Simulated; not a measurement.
## Electronic structure of Al₃Cu in real space

```
CELL_PARAMETERS angstrom
2.76002 0.00000 0.00000
0.00000 2.79895 0.00000
0.00000 0.00000 7.57062
ATOMIC_POSITIONS crystal
Al 0.00000 0.50000 0.27472
Al 0.50000 0.00000 0.00000
Al 0.00000 0.50000 0.72528
Cu 0.50000 0.00000 0.50000
```

Space group Pmmm; a generated structure, not necessarily the stable one; changed on purpose from its base cell (volume × 0.97, shape and atoms relaxed); computed pressure about 3 GPa in this cell; computed without spin polarisation.

Computed with DFT PBE, scalar-relativistic, plane waves, PAW.

The density is the valence pseudo-density of a PAW calculation; it isn't the true density close to the nuclei.

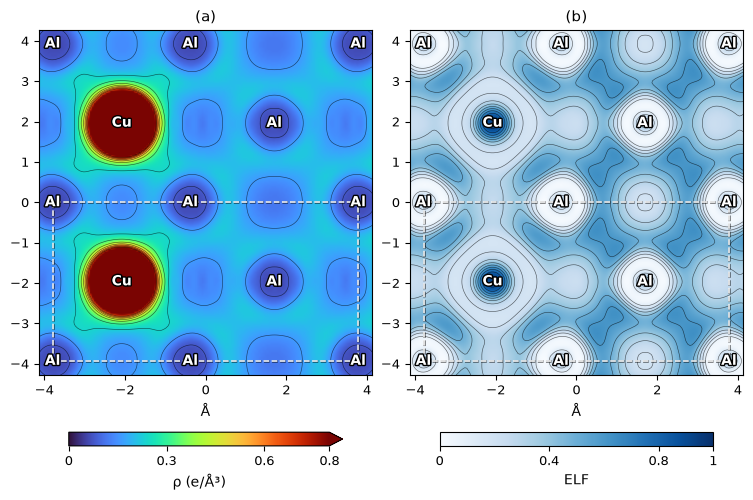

Figure 1. (a) valence pseudo-density; (b) electron localisation function on the (110) plane of the conventional cell.

**What do the fields say about this system?**

The section cuts through Al and Cu sites. Al–Cu (2.60 Å): the density is about 0.26 e/Å³ at the midpoint; the ELF is about 0.45 at the midpoint. Al–Al (2.86 Å): the density is about 0.2 e/Å³ at the midpoint; the ELF peaks at about 0.65 between the atoms. Between the atoms the lowest density in this plane is 0.12 e/Å³. The features right at Cu lie inside the PAW spheres, where the map follows smoothed inner orbitals and isn't to be read closely.

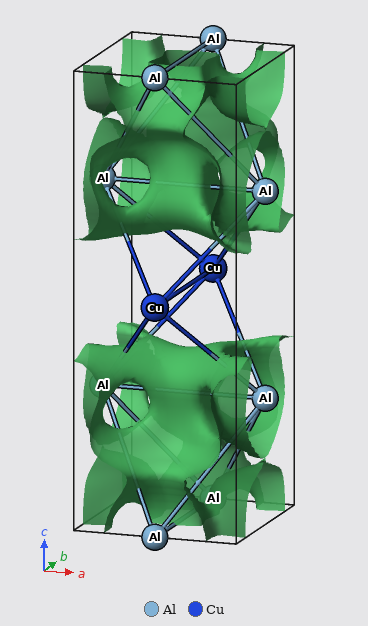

Figure 2. Isosurface of the ELF at 0.55 (green), seen slightly off an axis. Core shells and regions of very low density are left out. Sticks mark near contacts.

**Identify the bonds, lone pairs and shells in this picture.**

The ELF exceeds this value in sheets that run through the cell in two directions, counted in one cell of 4 atoms. Any copies at cell faces, edges or corners count once. Along the contacts the grid gives the following. Al–Al (2.76 Å): the ELF peaks at about 0.65 between the atoms.

**Metal or insulator at this level of theory?**

It has no gap at the Fermi level in this calculation.

Timing: the PBE fixed-volume relaxation behind this (4 atoms in its input) needed 27 s (wall time) on one thread of Intel Xeon 6975P-C (Granite Rapids), with a peak memory of 0.56 GiB. Launch command: `dft run input.yaml --threads 1 --pin off --max-ram 2560MiB --backend cpu --events-out ev --progress --plain --runs-dir out`. The host was shared, and the program was a development build.
